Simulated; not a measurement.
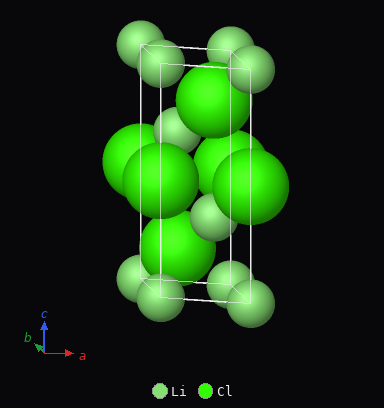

The figure gives a space-filling picture of the atoms, viewed slightly off an axis. The wireframe shows the conventional unit cell.

LiCl, space group R-3m (No. 166), a = 3.615 Å, b = 3.615 Å, c = 9.146 Å, α = 90.00°, β = 90.00°, γ = 120.00°. Its origin is a structure type filled with these elements by a generator (whether the compound takes this form wasn't checked). The cell was then strained or its atoms displaced on purpose. It went into a calculation with the program.

This one geometry was computed with an electronic-structure code (DFT, plane waves, PAW) at three levels of theory: PBE, HSE06 and r2SCAN. It was relaxed with r2SCAN and then strained.

> How does the band gap change with the level of theory?

PBE: a gap of 6.13 eV, direct; r2SCAN: a gap of 7.01 eV, direct; HSE06: a gap of 7.51 eV, direct.

> Collect the results in a table.

| level | cutoff (eV) | k-mesh of the run's cell | gap (eV) | pressure (GPa) |
| --- | --- | --- | --- | --- |
| PBE | 420 | 8×8×8 | 6.13 | -0.3 |
| HSE06 | 420 | 6×6×6 | 7.51 | -0.9 |
| r2SCAN | 500 | 8×8×8 | 7.01 | -1.0 |

Gaps are taken on the k-mesh, the band path or extra points of each run.

Wall times with 2 atoms in the input: PBE single point, 0.66 s; r2SCAN single point, 1.4 s; HSE06 single point, 16 s. They ran on 4 threads (processor not recorded). The times give a sense of scale, and aren't a controlled comparison. The program was a development build.
